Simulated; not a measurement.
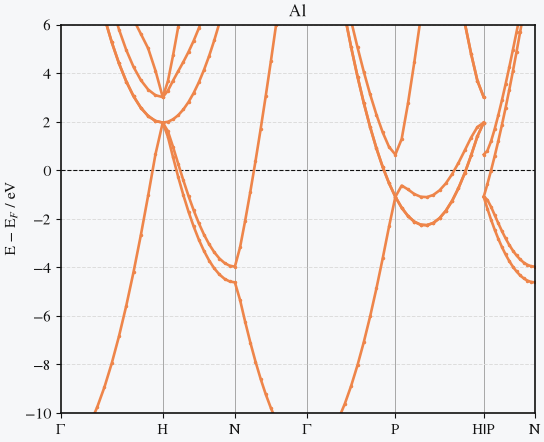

Band structure of Al, space group Im-3m (No. 229), 1 atom in the cell. Computed with an electronic-structure code: DFT r2SCAN, scalar-relativistic, plane waves, PAW, no spin polarisation, 24×24×24 k mesh, 500 eV cutoff, Gaussian smearing of 0.1 eV. Energies are counted from the Fermi level.

A metal: 3 bands cross the Fermi level along this path. Bands cross the Fermi level on every line of the path.

The structure is an invented one, so it need not be a known or stable phase.

Time and hardware: the r2SCAN single point behind this needed 49 s of wall time on one thread of Intel Xeon at 2.5 GHz (Skylake/Cascade Lake), with a peak memory of 0.43 GiB. The host was shared, and the program was a development build.
